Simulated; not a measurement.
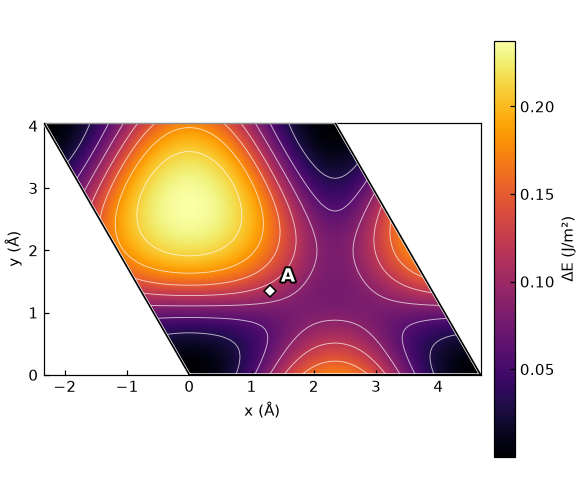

A bilayer of two CdTe sheets of the honeycomb type (4 atoms in the cell). The upper layer of a bilayer is slid over the lower one; relaxed at each slide: the heights of all atoms; the origin of the map has Te4 above Cd1. Places are given modulo a cell vector. The map is drawn in real space over the plane of the slide. The grid has 9 × 9 points; 19 points were computed and 62 follow by symmetry. Energies: J/m², counted from the lowest grid point. These are results of DFT PBE+D3(BJ), scalar-relativistic, plane waves, PAW, not measurements. Settings: cutoff 420 eV, k-mesh 6×6×1, gaussian smearing 0.05 eV, no spin polarisation.

Drawn: a smooth colour map with a few white contour lines, the outline of one cell of the plane, the point A. Between grid points the surface is interpolated.

Which way does the force act at A, and how strong is it?

A, at (4/9, 3/9) of the cell vectors, is not a stationary point. The computed force is 0.13 eV/Å in the plane, pointing down in the picture (components 0.05 and −0.12 eV/Å, for the cell of 18.96 Å², or 0.11 J/m² for each Å).

PAW datasets: the set soft_1.

Cost: the run behind this (4 atoms in its input) needed 42 min (wall time) on one thread of Arm Neoverse V1. Command: `dft run input.yaml --threads 1 --pin off --max-ram 3072MiB --backend cpu --events-out ev --progress --plain --runs-dir out`. The host was shared, so the time is rough. The program was a development build.
